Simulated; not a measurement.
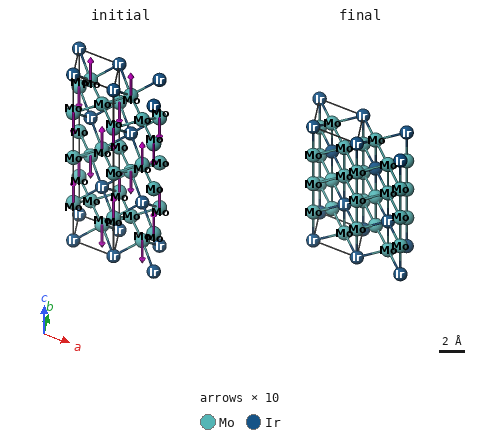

The structure of crystalline Mo$_{3}$Ir (a generated structure, set up in R-3m) (coarse preliminary run) before (left) and after (right) a relaxation, at one scale. The purple arrows give the displacements (the part carried along by the change of the cell is left out), 10 times their true length.

Style: ball-and-stick. Shown: the conventional cell (3 times the calculation's cell), repeated 2 × 1 × 1 with one cell outlined, from a free direction. Lengths and directions refer to the drawn axes.

All numbers below come from DFT PBE, scalar-relativistic, plane waves, PAW.

Input file:
```yaml
crystal:
  lattice:
    - [2.05407276, 1.18591946, 5.29993612]
    - [-2.05407276, 1.18591946, 5.29993612]
    - [0.0, -2.37183892, 5.29993612]
  atoms:
    - { symbol: Mo, position: [0.77036866, 0.77036866, 0.77036866] }
    - { symbol: Mo, position: [0.22963134, 0.22963134, 0.22963134] }
    - { symbol: Mo, position: [0.5, 0.5, 0.5] }
    - { symbol: Ir, position: [0.0, 0.0, 0.0] }
basis:
  ecutwfc: 420
kpoints:
  mp_grid: { grid: [6, 6, 6] }
hamiltonian:
  xc: pbe
scf:
  occupations: { method: gaussian, width: 0.1 }
  lower_state_search: "off"
output:
  forces: true
  stress: true
  eigenvalues: true
relax:
  adjacent_minimum: "off"
  f_tol: 0.04
  max_steps: 70
  cell: { stress_tol: 0.4 }
```

Command:
```bash
dft run input.yaml --threads 1 --pin off --max-ram 2560MiB --backend cpu --events-out ev --progress --plain --runs-dir out
```

**What changed between the two?**

Over 8 accepted moves (9 points after the start) the energy falls by 899 meV per atom. The largest force component goes from 1.5 to 0.0011 eV/Å. Pressure: −17.59 GPa at the start and 0.28 GPa at the end. At 1 point the geometry stayed and the basis and grid were re-selected for the new cell (energy shift of less than 0.05 meV per atom at most each time). The largest moves relative to the cell, 0.22 Å, are those of Mo1 and Mo2. Mo1 goes along −c. Ir stays in place. The drawn cell changes as follows: a = b 4.108 → 4.447 Å (+8.2 %), c 15.900 → 10.895 Å (−31.5 %); the volume changes by −19.7 %. Among the contacts that change: Mo1–Mo3 4.299 → 2.724 Å, Mo1–Ir4 3.651 → 2.724 Å, Mo1–Ir4 (another image) 2.889 → 2.723 Å, Mo1–Mo3 (another image) 2.574 → 2.723 Å. New bonds form: Mo1–Ir4 (3.65 → 2.72 Å), Mo1–Mo3 (4.30 → 2.72 Å), Mo2–Ir4 (3.65 → 2.72 Å), Mo2–Mo3 (4.30 → 2.72 Å). Bond angles that change, for instance: Mo1–Ir4–Mo2 89.4° → 70.5°, Ir4–Mo1–Ir4 90.6° → 109.5°, Mo1–Ir4–Mo1 90.6° → 109.5°. The space group (tolerance 0.01 Å) goes from R-3m (No. 166) to Fm-3m (No. 225). The run took 33 s on 1 thread of Intel(R) Xeon(R) Platinum 8488C (Sapphire Rapids), with other jobs on the host, peak memory 0.46 GiB.
